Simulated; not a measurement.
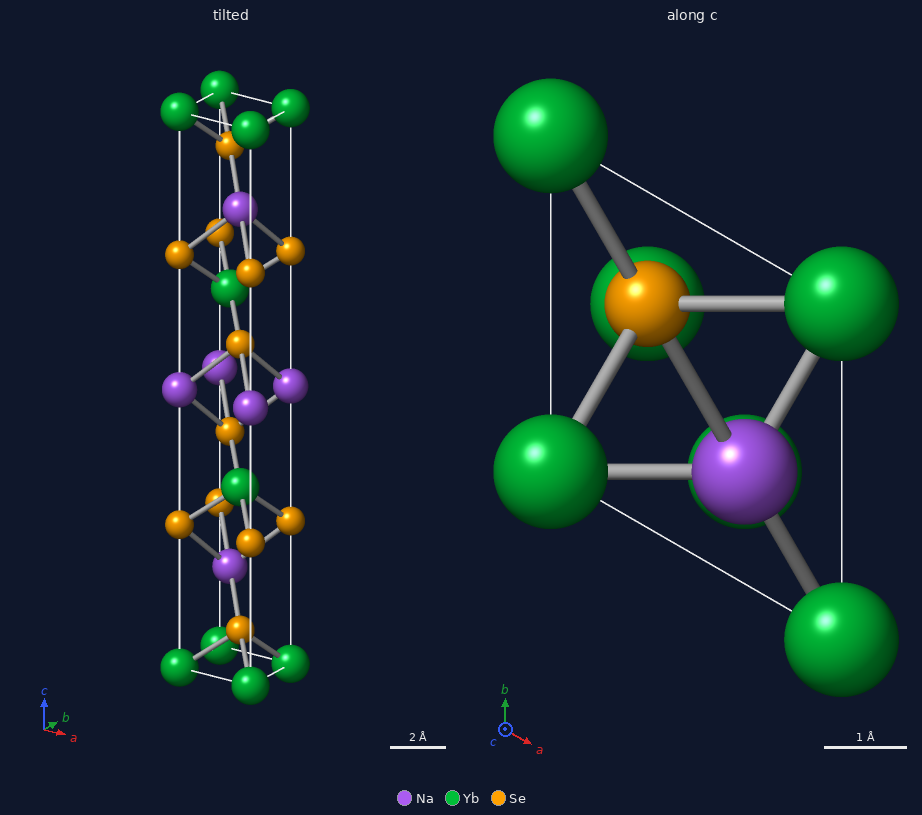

We look at a ball-and-stick model of the crystal slightly off an axis and along the c axis. The conventional unit cell is drawn as a box.

The structure is one of NaYbSe₂. The lattice is rhombohedral (trigonal R) and the space group R-3m (No. 166). Type of structure: α-NaFeO₂ type. Atoms per cell: 12 (3 Na, 3 Yb, 6 Se). About every Na there are six Se in an octahedral arrangement at about 3.0 Å. The coordination shell of Yb holds six Se in an octahedral arrangement at about 2.9 Å. The neighbours of Se are three Na and three Yb in a distorted octahedral arrangement (about 3.0 Å to Na, 2.9 Å to Yb). With all bonds counted the structure is a three-dimensional framework. Leaving out the bonds to Na, what remains is YbSe2 layers parallel to (001).

Origin of the cell: a structure type known for this compound. Earlier steps of the study, as a rule a relaxation of our own, may have changed the cell and positions, so they can lie some per cent off the listed ones. The program was used for an electronic-structure calculation on it.

At this level of theory the run's own cell isn't at rest (stretched, at -4 GPa), so its distances can differ from those at equilibrium, the more so the softer the solid.

Run time: the LDA single point behind this (4 atoms in its input) took 8.3 s of wall time on 4 threads of AMD EPYC 9R45 (Zen 5), with a peak memory of 0.93 GiB. Launch command: `dft run input.yaml --threads 4 --pin off --max-ram 7168MiB --backend cpu --events-out ev --progress --plain --runs-dir out`. The host was shared, and the program was a development build.
